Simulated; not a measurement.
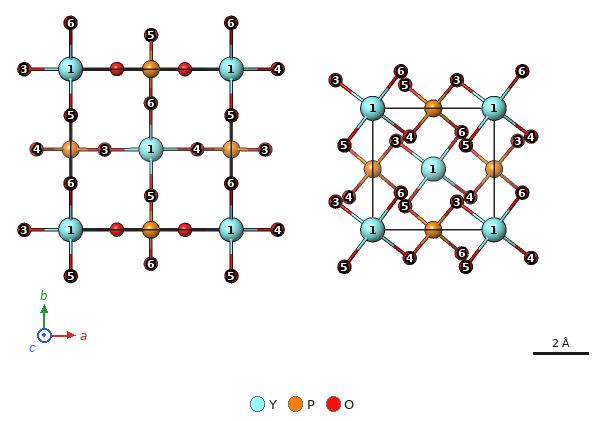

Two geometries of solid YPO₄ (built on the InPS4-82 type type), drawn at one scale. One is the start of a relaxation, the other its converged end. The picture is a ball-and-stick view of the conventional cell (2 times the calculation's cell), seen along the c axis. Lengths and directions refer to the drawn axes.

All numbers below come from DFT, PBEsol, plane waves, PAW. Set-up: plane-wave cutoff 420 eV; k-point mesh 6 × 6 × 6; occupations fermi dirac; smearing width 0.03 eV; no spin polarisation; cell and atoms relaxed; force threshold 0.01 eV/Å; at most 120 steps.

> Which geometry has the lower energy?

The left one is the relaxed one. The energy falls by 548 meV per atom in 28 accepted moves (36 points after the start). The largest force component goes from 4 to 0.00039 eV/Å. Pressure: 23.71 GPa at the start and 0.01 GPa at the end. The line search rejected the trial steps at points 23, 25, 27 of the run, counted from 0. The SCF was repeated 5 times at an unchanged geometry on a basis and grid sized afresh for the cell, which shifted the energy by 57.1 meV per atom at most. The largest moves relative to the cell, 1.39 Å, are those of O atoms. Y and P stay in place. The volume changes by +107.7 %, with a = b 4.484 → 5.933 Å (+32.3 %), c 7.109 → 8.436 Å (+18.7 %). Near-neighbour distances that change, for instance: P–Y 2.861 → 3.640 Å, O–Y 1.956 → 2.099 Å, O–P 1.601 → 1.540 Å. Among the angles between lasting bonds that change: Y–O–P 106.7° → 179.6°, O–Y–O 123.2° → 109.0°, O–P–O 116.2° → 109.4°. The space group (tolerance 0.01 Å) goes from I-4 (No. 82) to I-4m2 (No. 119).

Time and hardware: the PBEsol relaxation behind this (6 atoms in its input) took 2.9 min on 2 threads of Arm Neoverse V2, with a peak memory of 0.46 GiB. The command was `dft run input.yaml --threads 2 --pin off --max-ram 2211MiB --backend cpu --events-out ev --progress --plain --runs-dir out`. The host was shared, and the program was a development build.
